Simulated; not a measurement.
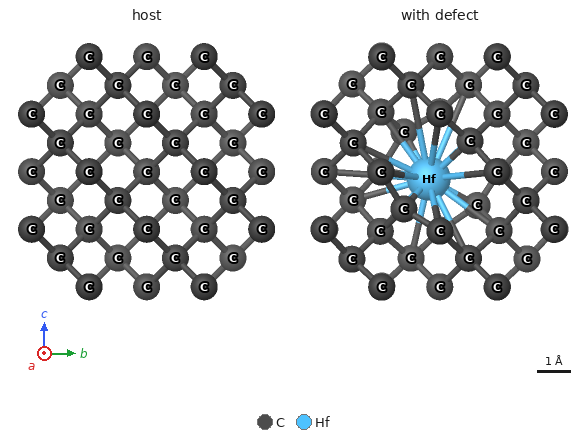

Left: perfect C. Right: the same region with one point defect, after relaxing the atoms in a supercell of 64 sites. The picture is a ball-and-stick view of the atoms within 4.6 Å of one point, in a slice 5.0 Å thick across the line of sight, seen along the a axis.

Method: DFT, PBEsol, PAW, plane waves. Settings: plane-wave cutoff 420 eV; k-point mesh 1 × 1 × 1; mesh shifted by (0.25, 0.25, 0.25); collinear spin. Fermi-Dirac smearing of 0.01 eV. A uniform background neutralises the charged cell. The axes drawn are those of the host's conventional cell.

> What kind of defect was made?

A carbon atom is replaced by hafnium.

The charge state of the cell is +1.

> How does the lattice respond?

In the host the C atom has 4 C at 1.54 Å; the Hf atom ends with 6 C at 1.88 to 2.23 Å. Of the host's atoms, a carbon atom moves furthest from its site, by 0.48 Å. The Hf atom itself moves about 0.45 Å from where it was put, the exact value depending on how a shift of the host is counted. The cell's net moment is 1.00 μB.

Limits of the set-up: the periodic images lie only 7.1 Å apart, so the values are limited by the cell's size; the cell is charged, on a uniform background, and energies carry no finite-size correction.

Run time: the PBEsol relaxation behind this (64 atoms in its input) took 29 s of wall time on one NVIDIA GB300 GPU, with 8 threads of Arm Neoverse V2. The machine was shared with other jobs. The program was a development build.
